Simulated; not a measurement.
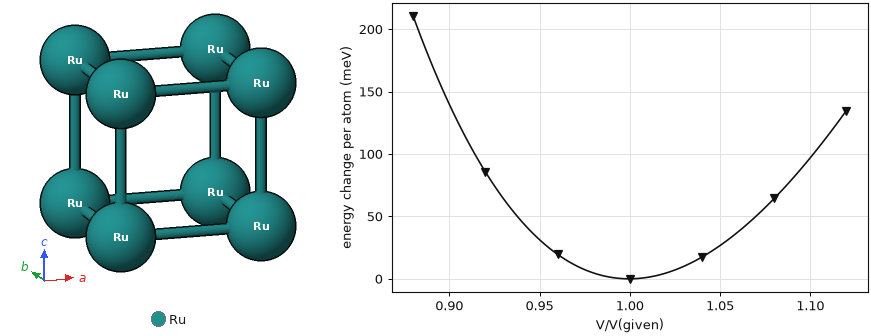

The picture above shows the energy change per atom against V/V(given) for Ru, space group Pm-3m (No. 221). The conventional cell is drawn beside the plot.

Structure:
```cif
data_structure
_symmetry_space_group_name_H-M 'P 1'
_symmetry_Int_Tables_number 1
_cell_length_a 2.4914
_cell_length_b 2.4914
_cell_length_c 2.4914
_cell_angle_alpha 90.000
_cell_angle_beta 90.000
_cell_angle_gamma 90.000
_cell_volume 15.47
loop_
_atom_site_label
_atom_site_type_symbol
_atom_site_fract_x
_atom_site_fract_y
_atom_site_fract_z
_atom_site_occupancy
Ru1 Ru 0.00000 0.00000 0.00000 1
```

Computed with an electronic-structure code: plane-wave DFT, scalar-relativistic PAW made under PBE with cores redone for the functional, no dispersion; the given relaxed cell is scaled uniformly, energy at zero smearing counts from the unscaled cell, pressure at the given Fermi-Dirac smearing is positive in compression. Level: r2SCAN, no spin polarisation.

wave cutoff 500 eV; smearing width 0.1 eV; k mesh 14×14×14.

V(given) is 15.47 Å³/atom.

From this curve and the settings, what does the calculation give for the pressure at the same points?

The pressure falls from 41.46 GPa at V/V(given) 0.88 to −20.44 GPa at 1.12, and changes sign near 1.00.

```tsv
V/V(given)	pressure (GPa)
0.88	41.46
0.92	24.52
0.96	11.03
1.00	0.28
1.04	-8.28
1.08	-15.07
1.12	-20.44
```

Timing: 7 timed runs behind this (r2SCAN equation of state) took 3.2 to 5.9 s of wall time each (median 5.1 s), on one thread of Intel Xeon Platinum 8259CL (Skylake/Cascade Lake). Launch command: `dft run input.yaml --threads 1 --pin off --max-ram 3584MiB --backend cpu --events-out ev --progress --plain --runs-dir out`. The hosts were shared, and the program was a development build.
